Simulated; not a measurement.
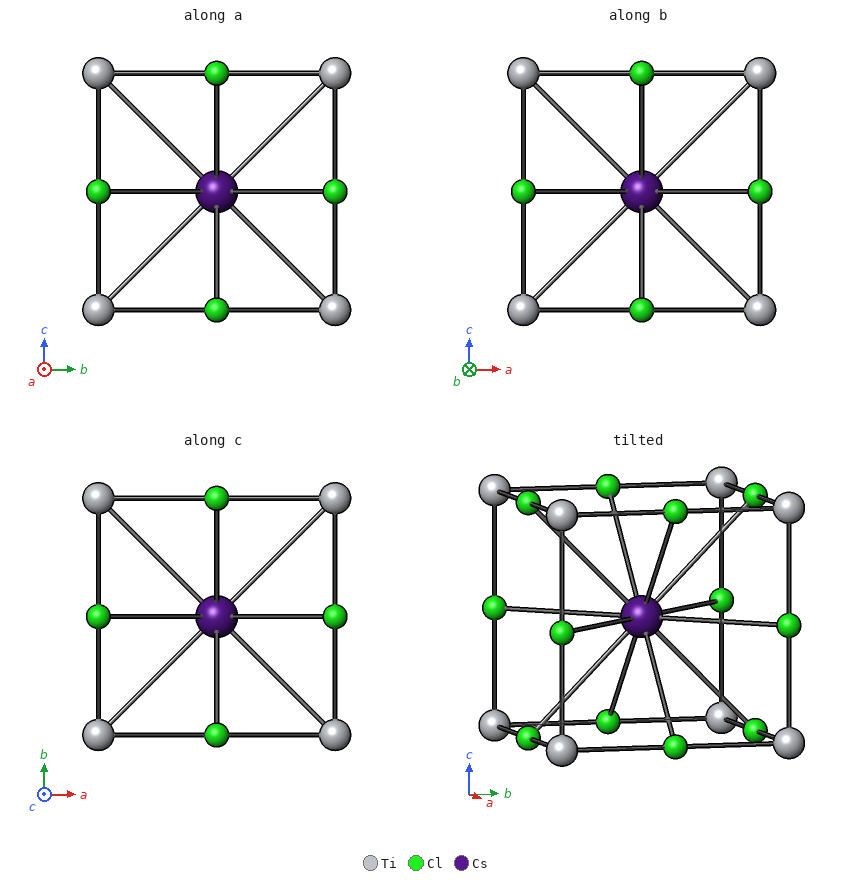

Drawn in the ball-and-stick manner and seen along the a axis, along the b axis, along the c axis and slightly off an axis. One conventional unit cell is framed, with atoms on its boundary repeated.

Lattice parameters: a = 5.146 Å, b = 5.146 Å, c = 5.146 Å, α = 90.00°, β = 90.00°, γ = 90.00°. Put a along x and b in the xy plane.

Q: Transcribe the picture into a POSCAR file.

A:
```
Ti Cl Cs
1.0
     5.146    0.000    0.000
     0.000    5.146    0.000
     0.000    0.000    5.146
Ti Cl Cs
1 3 1
Direct
  0.0000 0.0000 0.0000
  0.5000 0.0000 0.0000
  0.0000 0.5000 0.0000
  0.0000 0.0000 0.5000
  0.5000 0.5000 0.5000
```

Where the cell comes from: a generated cell, made by putting these elements into a known structure type (the compound may or may not exist in this form). No relaxation was applied. It was run through an electronic-structure code as a DFT input.

Cost: the run behind this (10 atoms in its input) took 53 s of wall time on 2 threads (processor not recorded). The program was a development build.
